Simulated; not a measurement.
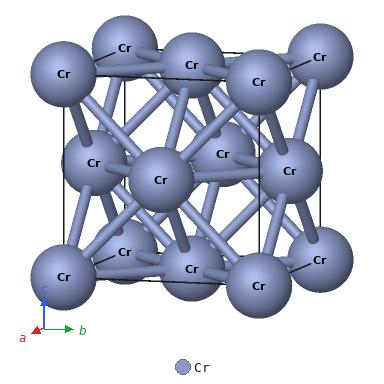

System: Cr, space group Fm-3m (No. 225). The picture shows the conventional cell.

Starting cell:
```cif
data_structure
_symmetry_space_group_name_H-M 'P 1'
_symmetry_Int_Tables_number 1
_cell_length_a 2.5444
_cell_length_b 2.5444
_cell_length_c 2.5444
_cell_angle_alpha 60.000
_cell_angle_beta 60.000
_cell_angle_gamma 60.000
_cell_volume 11.65
loop_
_atom_site_label
_atom_site_type_symbol
_atom_site_fract_x
_atom_site_fract_y
_atom_site_fract_z
_atom_site_occupancy
Cr1 Cr 0.00000 0.00000 0.00000 1
```

Input of one of the runs behind the figure:
```
crystal:
  lattice:
    - [0.0, 1.7748738778, 1.7748738778]
    - [1.7748738778, 0.0, 1.7748738778]
    - [1.7748738778, 1.7748738778, 0.0]
  atoms:
    - { symbol: Cr, position: [0.0, 0.0, 0.0] }
hamiltonian:
  xc: r2scan
  pseudopotentials:
    kind: paw
    paw:
      Cr: "pseudopotentials/Cr.paw"
basis:
  ecutwfc: 500
  fft_grid_basis: typed
kpoints:
  mp_grid: { grid: [17, 17, 17], shift: [0, 0, 0] }
magnetization:
  spin_polarized: false
scf:
  occupations: { method: fermi_dirac, width: 0.1 }
  lower_state_search: "off"
output:
  stress: true
```

Run as:
```bash
dft run input.yaml --threads 1 --pin off --max-ram 3584MiB --backend cpu --events-out ev --progress --plain --runs-dir out
```

Method: plane-wave DFT, scalar-relativistic PAW made under PBE with cores redone for the functional, no dispersion; the given relaxed cell is scaled uniformly, energy at zero smearing counts from the unscaled cell, pressure at the given Fermi-Dirac smearing is positive in compression. Level: r2SCAN, no spin polarisation.

```tsv
setting	value
wave cutoff	500 eV
smearing width	0.1 eV
k mesh	17×17×17
```

V(given) is 11.65 Å³/atom.

Describe the result: the energy change per atom and pressure against V/V(given). The V/V(given) takes the values 0.88, 0.92, 0.96, 1.00, 1.04, 1.08, 1.12.

A third-order Birch–Murnaghan fit gives V0 = 11.63 Å³/atom, B0 = 256 GPa and B′ = 4.0. The energy change per atom is 161 meV at V/V(given) 0.88 and 114 meV at 1.12; the lowest computed point is at V/V(given) 1.00 (0 meV), and no other minimum shows. The pressure falls from 42.08 GPa at V/V(given) 0.88 to −22.94 GPa at 1.12, and changes sign near 1.00.

```csv
V/V(given),energy change per atom (meV),pressure (GPa)
0.88,161,42.08
0.92,66,25.12
0.96,15,11.29
1.00,0,-0.03
1.04,15,-9.28
1.08,55,-16.81
1.12,114,-22.94
```

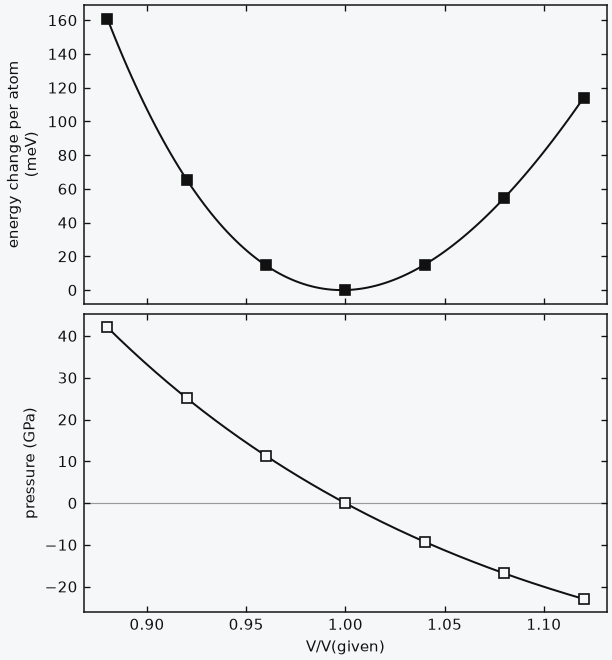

Limits of the calculation: held non-magnetic: a magnetic state may lie lower.

Time and hardware: 7 timed runs behind this (r2SCAN equation of state) needed 4.5 to 6.5 s of wall time each (median 5.2 s), on one thread of Intel Xeon Platinum 8259CL (Skylake/Cascade Lake). The hosts were shared, so the times are rough. The program was a development build.
